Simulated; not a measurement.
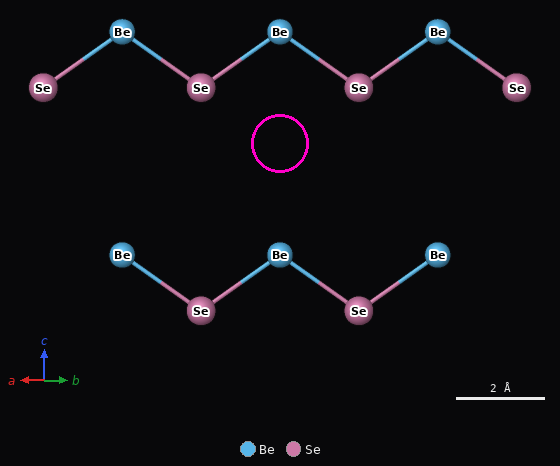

Perfect BeSe. A ball-and-stick model of the atoms within 6.0 Å of one point, in a slice 3.4 Å thick across the line of sight, seen along [110].

These are results of an electronic-structure code, DFT, PBEsol, PAW, plane waves, not measurements. Set-up: plane-wave cutoff 420 eV; k-point mesh 1 × 1 × 1; mesh shifted by (0.25, 0.25, 0.25); no spin polarisation. Fermi-Dirac smearing of 0.01 eV. A uniform background neutralises the charged cell. The axes drawn are those of the host's conventional cell.

An extra zinc atom is put between the host's atoms (an interstitial) at the ringed place, in charge state +2. The supercell has 64 sites, and the atoms are relaxed at the host's cell.

Predict the relaxed surroundings of the defect.

The Zn atom starts with 4 Se at 2.22 Å, 6 Be at 2.56 to 2.57 Å around its place and ends with 4 Se at 2.34 to 2.35 Å, 6 Be at 2.65 to 2.70 Å. Of the host's atoms, a beryllium atom moves furthest from its site, by 0.25 Å.

The relaxed defect, seen from the same direction:

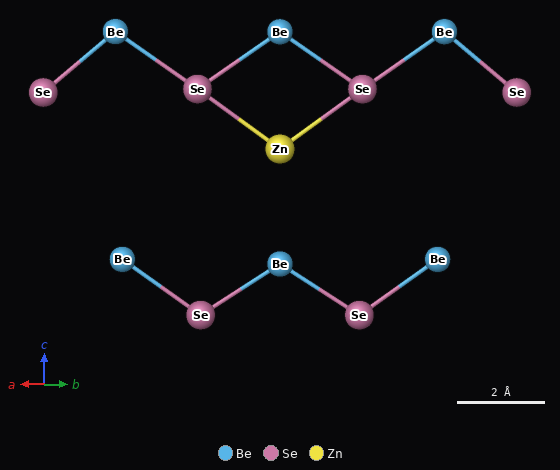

Limits of the set-up: the cell is charged, on a uniform background, and energies carry no finite-size correction.

Cost: the PBEsol relaxation behind this (65 atoms in its input) took 10 s of wall time on one NVIDIA GB300 GPU, with 8 threads of Arm Neoverse V2. Launch command: `dft run in.yaml --threads 8 --pin off --max-ram 118750MiB --runs-dir r --events-out ev --progress --plain --backend cuda --devices 0,`. The machine was shared, so the time is rough. The program was a development build.
